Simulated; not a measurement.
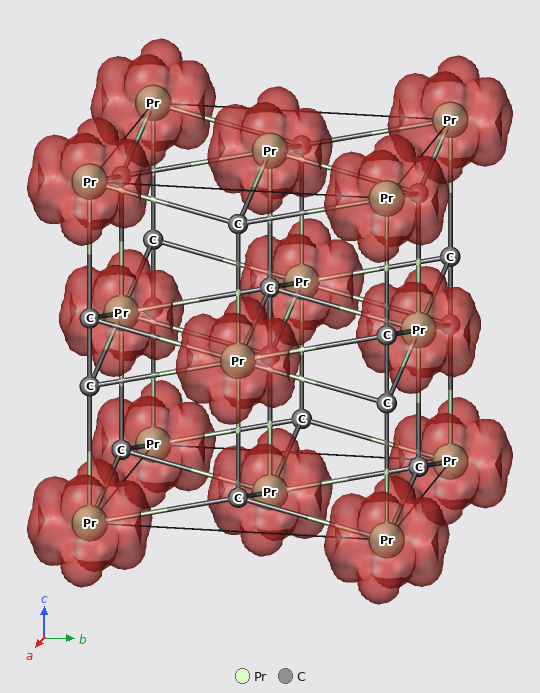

The picture shows: PrC2. Isosurfaces of the magnetisation density (up minus down) at +0.04 (red) and −0.04 e/Å³ (blue), seen slightly off an axis. Sticks mark near contacts.

Space group Fmmm; started from the CaC2 prototype, which need not be the ambient phase; changed on purpose from its base cell (volume × 1.040); computed pressure about −3 GPa in this cell; the SCF solution may not be the lowest one; Hubbard U of 6 eV on Pr f only; spin-polarised.

The calculation used DFT PBE+U, scalar-relativistic, plane waves, PAW.

Core electrons are frozen (PAW), and the valence fields are smoothed inside the atomic spheres.

### Describe the spin distribution.

The largest spin moments sit on Pr: +1.9 μB (×4) in one cell of 12 atoms: parallel main moments, as the calculation's own cell holds one site of this kind. The cell of the calculation (3 atoms) carries 2.1 μB of net spin moment. Only one sign reaches the isovalue.

Time and hardware: the PBE+U fixed-volume relaxation behind this (3 atoms in its input) took 95 s on 2 threads of Arm Neoverse V2, with a peak memory of 0.72 GiB. The host was shared, so the time is rough. The program was a development build.
